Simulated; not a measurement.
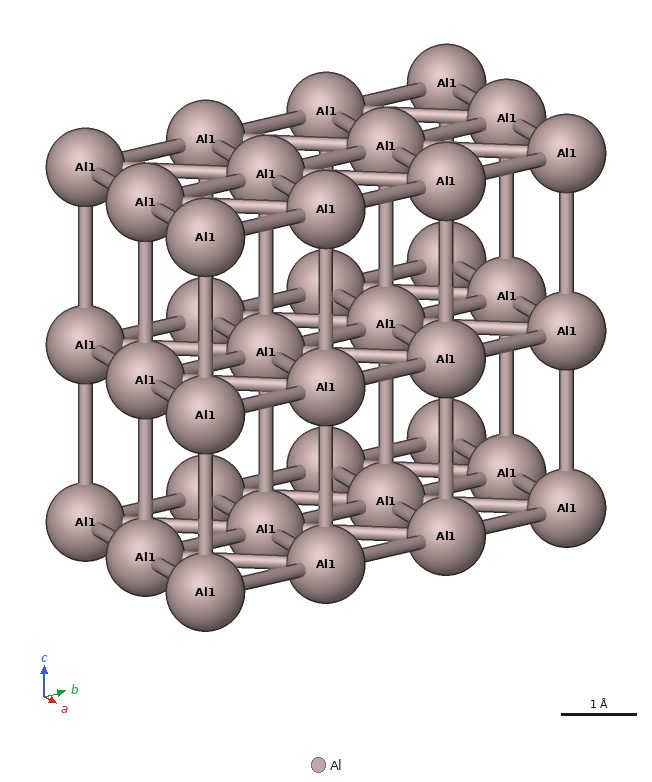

**Figure 1.** The input geometry of run 1 (ball-and-stick view of the cell of the calculation, repeated 2 × 3 × 2, seen slightly off an axis; atoms are numbered from 1 in the order of the input). Near neighbours in the crystal (not all of them lie inside the picture): Al has 8 Al at 2.43 to 2.46 Å.

## Al: a failed or faulty run and its cure

System: Al (1 atom in the cell).
Method of run 1: DFT, PBE, all-electron LAPW, Ueff = 4 eV on Al f.

Text and figures count atoms from 1; the logs count them from 0 in places.

Input, run 1:
```yaml
crystal:
  lattice:
    - [2.4638592818, 0.0, 0.0]
    - [-1.2319296409, 2.1337647294, 0.0]
    - [0.0, 0.0, 2.428542246]
  atoms:
    - { symbol: Al, position: [0.0, 0.0, 0.0] }
kpoints:
  mp_grid: { grid: [16, 16, 15] }
scf:
  occupations: { method: fermi_dirac, width: 0.08 }
  max_iter: 100
hamiltonian:
  xc: pbe
  pseudopotentials: { kind: all_electron, lapw: { basis_error: 0.001 } }
  hubbard: { sites: [{ species: Al, l: f, u_eff: 4.0 }] }
output:
  forces: true
  stress: true
  eigenvalues: true
  populations: true
```

Launched with:
```bash
dft run input.yaml --threads 1 --pin off --max-ram 2048MiB --backend cpu --events-out ev --progress --plain --runs-dir out
```

Hardware: 1 thread of Arm Neoverse V1, 112 GiB of memory available, shared host.

Output (run 1):
```
Error: invalid value for `hamiltonian.pseudopotentials.projection_atoms`: `1s2 2s2 2p6 3s2 3p1 4f0` of Al: PBE doesn't bind the shell 4f of the free atom, whose level lies at +1.02 eV. Type another configuration
```

### What should be changed in this input?

This input holds a deliberate fault: a U on a shell that isn't there (`hamiltonian.hubbard`). The program refused the input: “invalid value for `hamiltonian.pseudopotentials.projection_atoms`: `1s2 2s2 2p6 3s2 3p1 4f0` of Al: PBE doesn't bind the shell 4f of the free atom, whose level lies at +1.02 eV. Type another configuration”

A run of the same system that converges differs from this input as follows (lines with − go, lines with + come):
```diff
-  max_iter: 100
-  hubbard: { sites: [{ species: Al, l: f, u_eff: 4.0 }] }
```

Output, shortened to warnings, some set-up lines, iterations and results (run 2):
```
Basis set: ecut = 216.21738866299955 eV, 83 PW (Γ), exchange–correlation at level 2
Symmetry: 24 space group operations
k-points: 240 of 3840
Initial density: superposition of atomic densities (chi_scale 0.1, normalization cell)
[...]
SCF iter   1: F=—  HF=-6606.594031 eV  |F-HF|=—  |Δ(HF+E_count)|=         —  Δρ=1.86e-2  dr2=3.66e-2  ethr=3.32e-4  ⟨swp⟩=3.1  Hψ=18067  notcnv=0
SCF iter   2: F=—  HF=-6606.576229 eV  |F-HF|=—  |Δ(HF+E_count)|=   1.78e-2  Δρ=1.17e-2  dr2=1.56e-2  ethr=3.32e-4  ⟨swp⟩=2.0  Hψ=5927  notcnv=0  defer=1
SCF iter   3: F=—  HF=-6606.568728 eV  |F-HF|=—  |Δ(HF+E_count)|=   7.50e-3  Δρ=7.55e-4  dr2=5.04e-5  ethr=4.59e-7  ⟨swp⟩=2.7  Hψ=11799  notcnv=0
SCF iter   4: F=—  HF=-6606.568728 eV  |F-HF|=—  |Δ(HF+E_count)|=         —  Δρ=2.16e-4  dr2=3.39e-6  ethr=4.59e-7  ⟨swp⟩=2.0  Hψ=5904  notcnv=0
SCF iter   5: F=—  HF=-6606.568729 eV  |F-HF|=—  |Δ(HF+E_count)|=   5.05e-7  Δρ=3.54e-5  dr2=1.17e-7  ethr=3.08e-8  ⟨swp⟩=2.0  Hψ=5904  notcnv=0
SCF iter   6: F=-6606.568729 eV  HF=-6606.568729 eV  |F-HF|=3.44e-10  |Δ(HF+E_count)|=   8.08e-8  Δρ=2.85e-6  dr2=5.68e-10  ethr=1.06e-9  ⟨swp⟩=2.0  Hψ=5908  notcnv=0
SCF 1 converged in 6 iterations: F = -6606.568729 eV  dr2 = 5.68e-10
SCF converged after 6 iterations
Free energy (F): -6606.568729 eV
Harris-Foulkes:  -6606.568729 eV  (|F-HF|=3.44e-10)
Internal energy: -6606.560645 eV  (E = F + TS)
E sigma→0 (E₀):  -6606.564687 eV
Entropy (-TS):   -0.008084 eV (-8.084 meV/atom)
Fermi energy:    13.036894 eV
--- Per-component energies (eV) ---
  E_band       = -462.419047
  E_kinetic    = 6632.940004
  E_xc         = -509.724840
  E_electrostatic = -12729.775809  (all electrons and nuclei)
  E_smearing   = -0.008084  (= −TS)
  E_closure    = 0.000000  (closes the sum)
  E_atoms      = -6603.782923  (free atoms, spherical and without spin; not in F)
  Σ components = -6606.568729   (vs F -6606.568729, Δ=0.00e0)
  Basis errors (estimates in eV, not in F): energy 3.8e-4 per atom: plane waves 3.3e-4 (1.8e-4 summed), levels above the bands 1.7e-95, relativity 5.0e-9, radial functions 4.9e-5, core shells 6.9e-13; eigenvalues (radial functions only) 1.4e-5; not estimated: angular momenta, meshes, grids; target …
--- Forces (eV/Å), atoms counted from 1 ---
  atom   1  Al    -0.00000000    -0.00000000     0.00000000
  max |Σ_I F_I| component: 8.22e-33 eV/Å
--- Stress (GPa, compression-positive) ---
       54.416719       0.000000      -0.000000
        0.000000      54.416719      -0.000000
       -0.000000      -0.000000      54.691607
  P = ⅓ Tr σ = 54.5083 GPa (545.083 kbar)
--- Löwdin populations: 1 site ---
  site symbol       q [e]
     0     Al     12.9523
  spilling = 0.003667 (of n_electrons = 13.000000)
```

The two runs side by side:

| quantity | run 1 | run 2 |
| --- | --- | --- |
| outcome | refused | converged |
| free energy per atom (eV) | – | −6606.5687 |
| pressure (GPa) | – | 54.51 |
| volume per atom (Å³) | – | 12.77 |
| largest force (eV/Å) | – | 0.000 |
| SCF iterations | – | 6 |
| irreducible k-points | – | 240 |
| plane waves at Γ | – | 83 |

Notes on run 2: The cell is under a pressure of 55 GPa at this level, so it is not at its volume of zero pressure.
